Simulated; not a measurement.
## What a change does: geometry relaxation on YbO

System: YbO (slab, 6 atoms in the cell).
Method of run A: DFT, LDA, PAW with the program's default frozen-core files, scalar-relativistic, no spin polarisation.

Text and figures count atoms from 1; the logs count them from 0 in places.

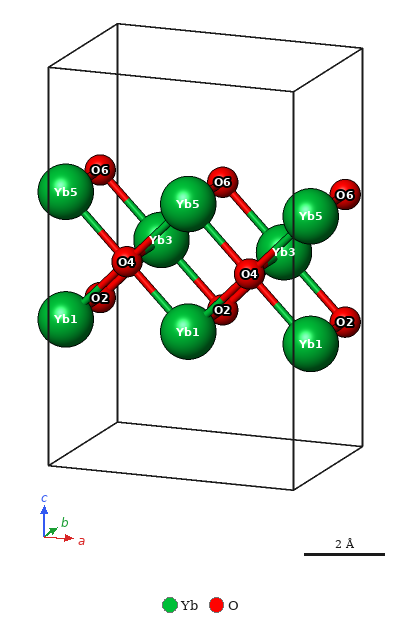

Figure 1. The input geometry (ball-and-stick view of the 2 × 1 repeat of the cell, with the vacuum cut short, seen slightly off an axis; atoms are numbered from 1 in the order of the input). An atom can appear more than once, as a periodic image.

### Input file, run A
```yaml
crystal:
  lattice:
    - [3.2978019422, 0.0, 0.0]
    - [0.0, 4.6637962327, 0.0]
    - [0.0, 0.0, 19.2978]
  atoms:
    - { symbol: Yb, position: [0.0, 0.25, 0.4145549767] }
    - { symbol: O, position: [0.0, 0.75, 0.4145549767] }
    - { symbol: Yb, position: [0.5, 0.75, 0.5] }
    - { symbol: O, position: [0.5, 0.25, 0.5] }
    - { symbol: Yb, position: [0.0, 0.25, 0.5854450233] }
    - { symbol: O, position: [0.0, 0.75, 0.5854450233] }
kpoints:
  mp_grid: { grid: [8, 6, 1] }
scf:
  occupations: { method: fermi_dirac, width: 0.02 }
hamiltonian:
  xc: lda
  pseudopotentials: { kind: paw }
output:
  forces: true
  stress: true
  eigenvalues: true
relax:
  f_tol: 0.01
  max_steps: 40
efield:
  axis: 3
  amplitude: 0
  dipole_correction: true
```

Launched with:
```bash
dft run input.yaml --threads 3 --pin off --max-ram 9216MiB --backend cpu --events-out ev --progress --plain --runs-dir out
```

Hardware: 3 threads of Arm Neoverse N1, 16 GiB of memory available, shared host.

### Output, shortened to warnings, some set-up lines, iterations and results (run A)
```
Warning: output.stress: scf.convergence.dr2_threshold = 1e-7 eV (the SCF's general default) is looser than the 6e-10 eV advised for a printed stress (1e-10 eV for each atom of the cell: 6). What an SCF threshold leaves in a stress goes as its square root, and in the free energy as the threshold itself, and one threshold admits the most on a small cell: of the crystals measured, under no hybrid …
Basis set: ecut = 420 eV, 5837 PW (Γ)
Symmetry: 4 space group operations
k-points: 20 of 48
Initial density: superposition of atomic densities (neutral atoms: chi_scale 0, normalization atom), corrected by the library's trained network
[...]
SCF iter   1: F=—  HF=-42355.253766 eV  |F-HF|=—  |Δ(HF+E_count)|=         —  Δρ=1.34e-2  dr2=5.42e-1  ethr=1.77e-3  p=0.000 e·Å  D=1.52e-13 V/Å  ΔV_dip=-0.00 eV  …
SCF iter   2: F=—  HF=-42355.410673 eV  |F-HF|=—  |Δ(HF+E_count)|=   1.57e-1  Δρ=2.94e-2  dr2=2.33e0  ethr=6.02e-4  p=-0.000 e·Å  D=-7.98e-6 V/Å  ΔV_dip=0.00 eV  …
SCF iter   3: F=—  HF=-42355.186382 eV  |F-HF|=—  |Δ(HF+E_count)|=   2.24e-1  Δρ=7.82e-3  dr2=1.69e-1  ethr=6.02e-4  p=-0.000 e·Å  D=-1.57e-6 V/Å  ΔV_dip=0.00 eV  …
SCF iter   4: F=—  HF=-42355.163891 eV  |F-HF|=—  |Δ(HF+E_count)|=   2.25e-2  Δρ=2.29e-3  dr2=1.68e-2  ethr=1.87e-4  p=0.000 e·Å  D=1.02e-7 V/Å  ΔV_dip=-0.00 eV  …
SCF iter   5: F=—  HF=-42355.163187 eV  |F-HF|=—  |Δ(HF+E_count)|=   7.04e-4  Δρ=1.50e-3  dr2=5.62e-3  ethr=1.87e-5  p=0.000 e·Å  D=1.58e-6 V/Å  ΔV_dip=-0.00 eV  …
[... 42 lines ...]
SCF iter   5: F=—  HF=-42355.381895 eV  |F-HF|=—  |Δ(HF+E_count)|=   7.36e-7  Δρ=3.35e-5  dr2=3.55e-6  ethr=6.30e-9  p=0.000 e·Å  D=4.69e-8 V/Å  ΔV_dip=-0.00 eV  …
SCF iter   6: F=—  HF=-42355.381895 eV  |F-HF|=—  |Δ(HF+E_count)|=   6.53e-8  Δρ=1.09e-5  dr2=3.49e-7  ethr=3.94e-9  p=0.000 e·Å  D=4.26e-8 V/Å  ΔV_dip=-0.00 eV  …
SCF iter   7: F=-42355.381896 eV  HF=-42355.381896 eV  |F-HF|=2.05e-9  |Δ(HF+E_count)|=   2.44e-7  Δρ=3.26e-6  dr2=3.47e-8  ethr=1.11e-10  p=0.000 e·Å  D=3.46e-8 V/Å  …
SCF 4 converged in 7 iterations: F = -42355.381896 eV  dr2 = 3.47e-8
relax step   4: F+E_penalty+E_count = -42355.38189557 eV  Δ(F+E_penalty+E_count) = -7.002e-6 eV  max|allowed force component| = 2.975e-3 eV/Å  Δτ_max = 0.0000 Å  (7 SCF …
SCF converged after 7 iterations
Free energy (F): -42355.381896 eV
Harris-Foulkes:  -42355.381896 eV  (|F-HF|=2.05e-9)
Internal energy: -42355.370671 eV  (E = F + TS)
E sigma→0 (E₀):  -42355.376283 eV
Entropy (-TS):   -0.011225 eV (-1.871 meV/atom)
Fermi energy:    2.607033 eV
Dipole field:    D = 0.000000 V/Å  (p = 0.000000 e·Å, saw-weighted, corrected)
Work function:   Φ+ = 2.8700 eV   Φ− = 2.8700 eV
Levels:          The Fermi level and band energies are counted from a zero that moves with the ramp; work functions are not
--- Per-component energies (eV) ---
  E_band       = -709.956338
  E_kinetic    = 1608.725282
  E_local      = -103229.197779  (includes V_loc(G=0)·N_el)
  E_nonlocal   = 1802.918748
  E_hartree    = 49882.471532
  E_xc         = -713.094395
  E_vxc        = -901.542200  (∫ρ·V_xc dr)
  E_paw        = -21787.611718  (= ΣΔE_a)
  E_vpaw       = 244.159701  (= ΣTr[D̂ρ^β])
  E_aug_tail   = 0.007449  (compensation charges beyond the density's cutoff)
  E_efield     = 0.000000  (sawtooth field / dipole correction)
  E_vefield    = 0.000000  (∫n·V_field dr)
  E_ewald      = 30073.568148
  E_core_change = 6.842060  (= ΣΔE_core)
  E_smearing   = -0.011225  (= −TS)
  E_closure    = -0.000000  (closes the sum)
  Σ components = -42355.381896   (vs F -42355.381896, Δ=0.00e0)
--- Forces (eV/Å), atoms counted from 1 ---
  atom   1  Yb     0.00000000    -0.00000000    -0.00065864
  atom   2  O      0.00000000    -0.00000000    -0.00297524
  atom   3  Yb     0.00000000    -0.00000000    -0.00000830
  atom   4  O      0.00000000     0.00000000     0.00000279
  atom   5  Yb     0.00000000     0.00000000     0.00066570
  atom   6  O      0.00000000     0.00000000     0.00297326
  max |Σ_I F_I| component: 4.42e-7 eV/Å
--- Stress (GPa, compression-positive) ---
        1.320377      -0.000000       0.000000
       -0.000000      -4.642537      -0.000000
        0.000000      -0.000000       0.006318
  P = ⅓ Tr σ = -1.1053 GPa (-11.053 kbar)
--- Relaxed structure (4 steps of the walk, 4 accepted, 0 SCFs on fresh bases) ---
  F+E_penalty+E_count = -42355.38189557 eV   max|allowed force component| = 2.975e-3 eV/Å
  atoms:
    - { symbol: Yb, position: [0.0, 0.24999999999999997, 0.41310273002194925] }
    - { symbol: O, position: [0.0, 0.7499999999999999, 0.42250319689578963] }
    - { symbol: Yb, position: [0.5, 0.7499999999999999, 0.5000000455118272] }
    - { symbol: O, position: [0.5, 0.24999999999999997, 0.4999999629242152] }
    - { symbol: Yb, position: [0.0, 0.24999999999999997, 0.5868971953998977] }
    - { symbol: O, position: [0.0, 0.7499999999999999, 0.5774968692463208] }
```

Run B used a changed input.

### The two runs side by side

```tsv
quantity	run A	run B
outcome	converged	converged
free energy per atom (eV)	−7059.2303	−7058.9294
energy per atom, smearing taken to zero (eV)	−7059.2294	−7058.9286
largest force (eV/Å)	0.003	0.003
SCF iterations	44	48
irreducible k-points	20	20
wall time (shared host)	91 s	70 s
```

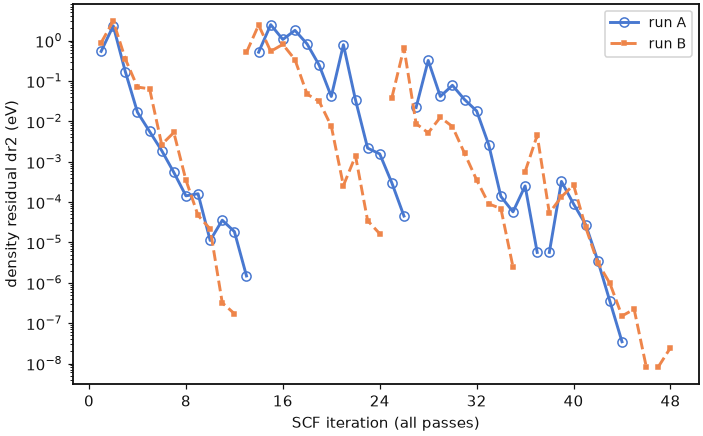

Figure 2. Convergence of the two runs: density residual dr2 against the SCF iteration. A break in a curve parts two SCF passes. Run A takes 44 iterations in all, and run B takes 48.

Which change of the input explains these differences?

The change (lines with − go, lines with + come):
```diff
+basis:
+  ecutwfc: "22.0 Ry"
```

The free energy of run B is 300.9 meV per atom higher, which measures how much it depends on this numerical setting. More plane waves can only lower the energy of a fixed Hamiltonian, so the higher cutoff gives the lower value. The SCF takes 48 iterations over all geometry steps against 44.

### Output, shortened to warnings, some set-up lines, iterations and results (run B)
```
Warning: basis.ecutwfc = 299.325248705868 eV is below the records' recommended 420 eV, and the density's cutoff is lower with it unless basis.ecutrho_ratio is high enough to keep the records' density cutoff: compare with a run at a higher cutoff
Warning: output.stress: scf.convergence.dr2_threshold = 1e-7 eV (the SCF's general default) is looser than the 6e-10 eV advised for a printed stress (1e-10 eV for each atom of the cell: 6). What an SCF threshold leaves in a stress goes as its square root, and in the free energy as the threshold itself, and one threshold admits the most on a small cell: of the crystals measured, under no hybrid …
WARN: efield: at this solve's end the planar-averaged density reaches 1.91e-5 e/Å³ inside the ramp window [0.8982, 0.1018] (bound 1e-5 e/Å³); by the running means of the window's planes the mean density over a ramp is at most 1.07e-5 e/Å³, which is held to the bound (the quickstart, § The vacuum guard, A window that rings); the window's nearer edge stands 6.00 Å from this solve's nearest atom …
Basis set: ecut = 299.325248705868 eV, 3515 PW (Γ)
Symmetry: 4 space group operations
k-points: 20 of 48
Initial density: superposition of atomic densities (neutral atoms: chi_scale 0, normalization atom), corrected by the library's trained network
[...]
SCF iter   1: F=—  HF=-42353.551018 eV  |F-HF|=—  |Δ(HF+E_count)|=         —  Δρ=1.94e-2  dr2=8.91e-1  ethr=1.77e-3  p=0.000 e·Å  D=1.30e-14 V/Å  ΔV_dip=-0.00 eV  …
SCF iter   2: F=—  HF=-42354.005037 eV  |F-HF|=—  |Δ(HF+E_count)|=   4.54e-1  Δρ=3.48e-2  dr2=3.06e0  ethr=9.90e-4  p=0.000 e·Å  D=1.18e-5 V/Å  ΔV_dip=-0.00 eV  …
SCF iter   3: F=—  HF=-42353.407930 eV  |F-HF|=—  |Δ(HF+E_count)|=   5.97e-1  Δρ=1.06e-2  dr2=3.50e-1  ethr=9.90e-4  p=0.000 e·Å  D=7.28e-6 V/Å  ΔV_dip=-0.00 eV  …
SCF iter   4: F=—  HF=-42353.382524 eV  |F-HF|=—  |Δ(HF+E_count)|=   2.54e-2  Δρ=4.78e-3  dr2=7.08e-2  ethr=3.89e-4  p=-0.000 e·Å  D=-1.28e-6 V/Å  ΔV_dip=0.00 eV  …
SCF iter   5: F=—  HF=-42353.392345 eV  |F-HF|=—  |Δ(HF+E_count)|=   9.82e-3  Δρ=5.54e-3  dr2=6.39e-2  ethr=7.86e-5  p=-0.000 e·Å  D=-1.23e-6 V/Å  ΔV_dip=0.00 eV  …
[... 48 lines ...]
relax step   4: F+E_penalty+E_count = -42353.57669313 eV  Δ(F+E_penalty+E_count) = -2.687e-4 eV  max|allowed force component| = 3.147e-3 eV/Å  Δτ_max = 0.0054 Å  (11 SCF …
SCF iter   1: F=—  HF=-42353.576693 eV  |F-HF|=—  |Δ(HF+E_count)|=         —  Δρ=1.71e-6  dr2=8.32e-9  ethr=9.17e-12  p=-0.000 e·Å  D=-5.24e-10 V/Å  ΔV_dip=0.00 eV  …
SCF iter   2: F=-42353.576693 eV  HF=-42353.576693 eV  |F-HF|=3.52e-8  |Δ(HF+E_count)|=   5.46e-9  Δρ=3.04e-6  dr2=2.46e-8  ethr=9.17e-12  p=-0.000 e·Å  D=-1.41e-9 V/Å  …
SCF 5 converged in 2 iterations: F = -42353.576693 eV  dr2 = 2.46e-8
relax step   5: F+E_penalty+E_count = -42353.57669310 eV  Δ(F+E_penalty+E_count) = +2.481e-8 eV  max|allowed force component| = 3.116e-3 eV/Å  Δτ_max = 0.0000 Å  (2 SCF …
SCF converged after 2 iterations
Free energy (F): -42353.576693 eV
Harris-Foulkes:  -42353.576693 eV  (|F-HF|=3.52e-8)
Internal energy: -42353.566276 eV  (E = F + TS)
E sigma→0 (E₀):  -42353.571485 eV
Entropy (-TS):   -0.010417 eV (-1.736 meV/atom)
Fermi energy:    2.593940 eV
Dipole field:    D = -0.000000 V/Å  (p = -0.000000 e·Å, saw-weighted, corrected)
Work function:   Φ+ = 2.8587 eV   Φ− = 2.8587 eV
Levels:          The Fermi level and band energies are counted from a zero that moves with the ramp; work functions are not
--- Per-component energies (eV) ---
  E_band       = -707.515938
  E_kinetic    = 1615.347935
  E_local      = -103118.992632  (includes V_loc(G=0)·N_el)
  E_nonlocal   = 1817.225577
  E_hartree    = 49836.554918
  E_xc         = -714.607406
  E_vxc        = -903.546099  (∫ρ·V_xc dr)
  E_paw        = -21803.081614  (= ΣΔE_a)
  E_vpaw       = 209.287890  (= ΣTr[D̂ρ^β])
  E_aug_tail   = 0.028819  (compensation charges beyond the density's cutoff)
  E_efield     = 0.000000  (sawtooth field / dipole correction)
  E_vefield    = 0.000000  (∫n·V_field dr)
  E_ewald      = 30007.116067
  E_core_change = 6.842060  (= ΣΔE_core)
  E_smearing   = -0.010417  (= −TS)
  E_closure    = -0.000000  (closes the sum)
  Σ components = -42353.576693   (vs F -42353.576693, Δ=0.00e0)
--- Forces (eV/Å), atoms counted from 1 ---
  atom   1  Yb     0.00000000     0.00000000     0.00311579
  atom   2  O      0.00000000     0.00000000     0.00238213
  atom   3  Yb     0.00000000     0.00000000     0.00000026
  atom   4  O      0.00000000     0.00000000    -0.00000015
  atom   5  Yb     0.00000000    -0.00000000    -0.00311616
  atom   6  O      0.00000000    -0.00000000    -0.00238188
  max |Σ_I F_I| component: 9.36e-9 eV/Å
--- Stress (GPa, compression-positive) ---
        1.406623      -0.000000       0.000000
       -0.000000      -4.706536      -0.000000
        0.000000      -0.000000      -0.013659
  P = ⅓ Tr σ = -1.1045 GPa (-11.045 kbar)
--- Relaxed structure (5 steps of the walk, 5 accepted, 0 SCFs on fresh bases) ---
  F+E_penalty+E_count = -42353.57669310 eV   max|allowed force component| = 3.116e-3 eV/Å
  atoms:
    - { symbol: Yb, position: [0.0, 0.24999999999999997, 0.41303612413506796] }
    - { symbol: O, position: [0.0, 0.7499999999999999, 0.4216136109436503] }
    - { symbol: Yb, position: [0.5, 0.7499999999999999, 0.49999999822497554] }
    - { symbol: O, position: [0.5, 0.24999999999999997, 0.5000000017648337] }
    - { symbol: Yb, position: [0.0, 0.24999999999999997, 0.5869638798305941] }
    - { symbol: O, position: [0.0, 0.7499999999999999, 0.5783863851008783] }
```

For run A: Warnings: the SCF threshold is looser than advised for the printed stress. For run B: These settings are looser than, or depart from, a standard set-up, so the numbers are not reference values for this system. Warnings: the cutoff is below the recommended one; the SCF threshold is looser than advised for the printed stress; the density in the vacuum is higher than it should be, so vacuum levels may be off.
